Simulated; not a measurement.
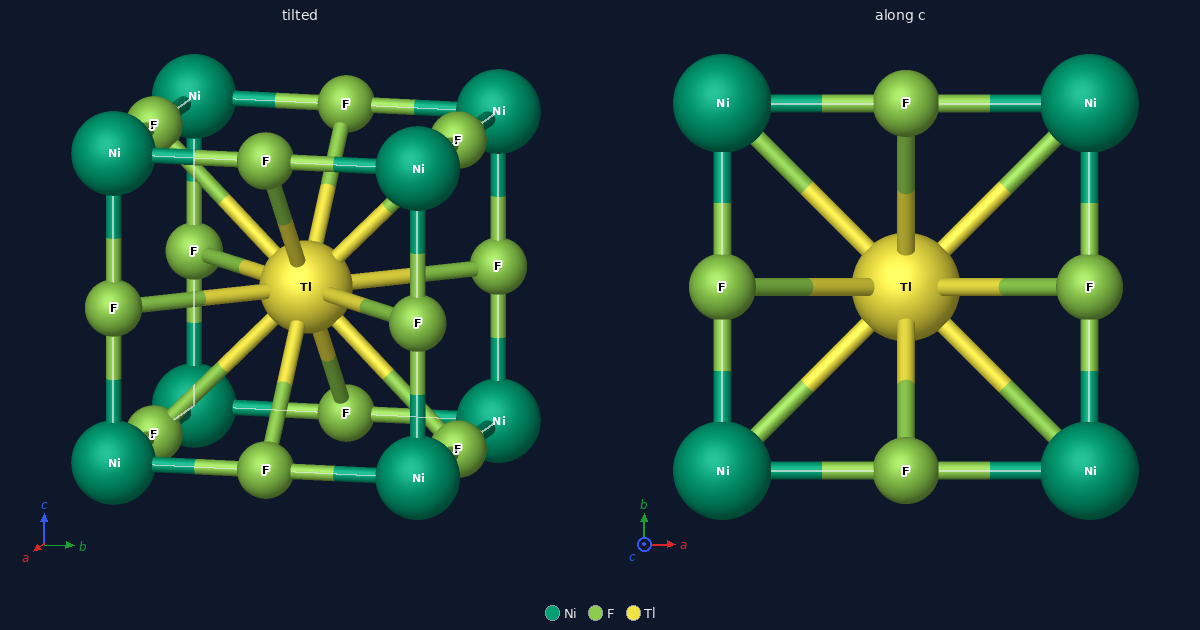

This ball-and-stick model is shown slightly off an axis and along the c axis. The conventional unit cell is outlined; an atom on or near a face, edge or corner is repeated at each equivalent position. Cell: a = 4.03 Å, b = 4.03 Å, c = 4.03 Å, α = 90.00°, β = 90.00°, γ = 90.00°.

Provenance: a generated cell, made by putting these elements into a known structure type (the compound may or may not exist in this form); not relaxed. It was run through an electronic-structure code as a DFT input.

> Describe the crystal.

The formula is TlNiF₃. It is primitive cubic, space group Pm-3m (No. 221). Its structure type: cubic perovskite. In the cell are 1 Tl, 1 Ni, 3 F, which makes 1 formula unit. Ni is linked to six F in an octahedral arrangement at about 2.0 Å. F is surrounded by four Tl and two Ni in a distorted octahedral arrangement (about 2.9 Å to Tl, 2.0 Å to Ni). Tl is linked to twelve F in a cuboctahedral arrangement at about 2.9 Å. The bonds build a three-dimensional framework.

Run with DFT, PAW plane waves, PBE+U and these settings: a kinetic-energy cutoff of 420 eV, k-points about 0.27 Å⁻¹ apart, Fermi-Dirac smearing of 0.048 eV, U_eff = 5.81 eV on Ni d, collinear spins.

> Which atoms carry magnetic moments in this run, and how do they order?

The state reached is antiferromagnetic. Sizes: Ni 1.7 μB; net moment 0.0 μB in the run's cell of 10 atoms.

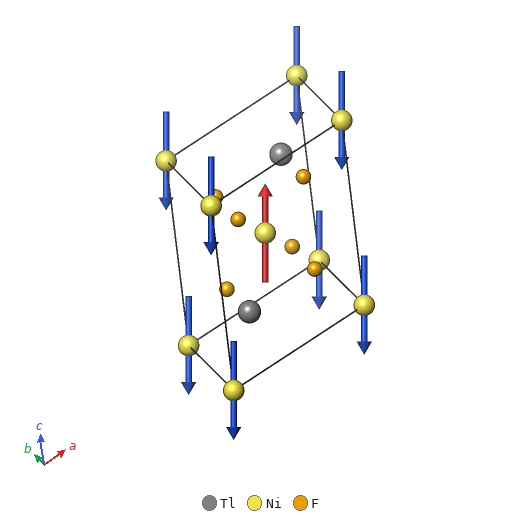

Site moments above 0.25 μB as arrows, small induced ones on non-metal atoms left out (red along the largest or up, blue against, purple across). The run's cell of 10 atoms is drawn, so axes and origin can differ from the first picture.

> How large a gap does the method give, if there is one?

An insulator at this level, with a gap of 3.43 eV on the k-mesh.

> What net charge does each kind of atom have (Bader)?

Tl +0.87 e; Ni +1.46 e; F -0.77 e.

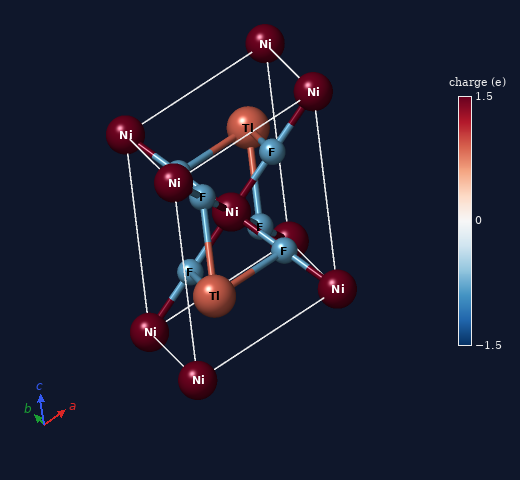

The atoms coloured by those charges. The run's cell of 10 atoms is drawn, so axes and origin can differ from the first picture.

> Has the structure come to rest?

No. All forces vanish to within 0.01 eV/Å. The pressure is 9.5 GPa, so the cell would expand.

Cost: the run behind this (10 atoms in its input) needed 3 min (wall time) on 2 threads (processor not recorded). The program was a development build.
